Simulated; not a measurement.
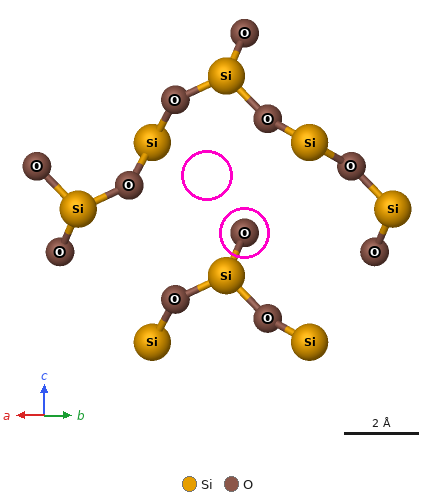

Perfect SiO$_{2}$. A ball-and-stick model of the atoms within 5.4 Å of one point, in a slice 3.4 Å thick across the line of sight, seen along [110].

Theory: DFT, PBEsol, PAW, plane waves. Set-up: plane-wave cutoff 420 eV; k-point mesh 1 × 1 × 1; mesh shifted by (0.25, 0.25, 0.25); collinear spin. Fermi-Dirac smearing of 0.01 eV. A uniform background neutralises the charged cell. The axes drawn are those of the host's conventional cell.

An oxygen atom is replaced by hydrogen and an extra hydrogen atom is put between the host's atoms (an interstitial), the two sites 2.3 Å apart at the ringed places, in charge state +1. The supercell has 72 sites, and the atoms are relaxed at the host's cell.

> Predict the relaxed surroundings of the defect.

In the host the O atom has 2 Si at 1.62 Å; the H atom ends with 2 Si at 1.65 to 1.70 Å. The H atom starts at a place that has, in the undisturbed host, about 6 O at 2.28 to 2.39 Å, 2 Si at 2.47 to 2.48 Å around it and ends with 1 H at 2.22 Å, 6 O at 2.28 to 2.53 Å, 2 Si at 2.47 to 2.57 Å. Of the host's atoms, an oxygen atom moves furthest from its site, by 0.17 Å. The H atom itself moves about 0.17 Å from where it was put, the exact value depending on how a shift of the host is counted. The H atom itself moves about 0.24 Å from where it was put, the exact value depending on how a shift of the host is counted. The cell's net moment is 1.00 μB.

The relaxed defect, seen from the same direction:

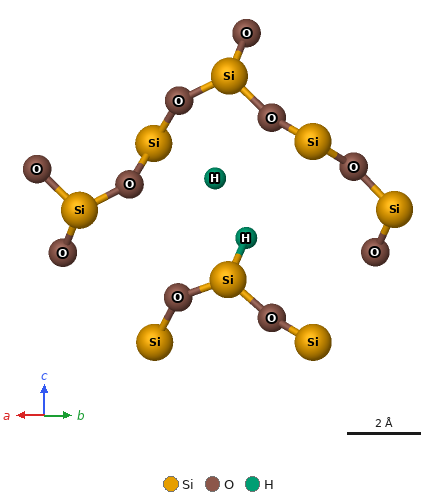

Limits of the set-up: the cell is charged, on a uniform background, and energies carry no finite-size correction.

The run behind this (73 atoms in its input, 3 SCF iterations) took 7.2 s of wall time on one NVIDIA GB200 GPU, with 8 threads of Arm Neoverse V2. The command was `dft run in.yaml --threads 8 --pin off --max-ram 118750MiB --runs-dir r --events-out ev --progress --plain --backend cuda --devices 0, --max-vram 170GiB`. The machine was shared, so the time is rough. The program was a development build.
